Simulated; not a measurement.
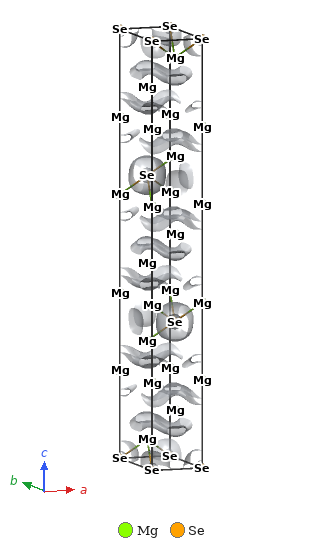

*Mg4Se. Isosurface of the ELF at 0.6 (grey), seen at an oblique angle. Core shells and regions of very low density are left out. Sticks mark near contacts.*

Space group R-3m; a cell that goes back to a database of computed crystals (as listed there, or changed since), not necessarily the ambient phase; a generated structure, not necessarily the stable one.

The calculation used DFT PBE, scalar-relativistic, plane waves, PAW.

### Describe the localisation domains.

At this value the surface marks out three regions wrapped around Se (the valence shell of each) and sheets that run through the cell in two directions, counted in one cell of 15 atoms. Regions shared between cells count once.

Values along some short contacts:
Mg–Se (2.67 Å): the ELF is about 0.75 at the midpoint.

### Which way does charge flow, and how much by Bader's partition?

Electrons move from Mg towards Se. Bader charges: Mg 0.00 to +0.90 and Se −1.80 e.

### Does the calculation make it a metal, or give it a gap?

It is metallic or semimetallic at this level of theory: no gap opens.

Time and hardware: the PBE single point behind this (5 atoms in its input) took 1.7 min of wall time on one thread of Intel Xeon Platinum 8488C (Sapphire Rapids), with a peak memory of 1.2 GiB. The host was shared, so the time is rough. The program was a development build.
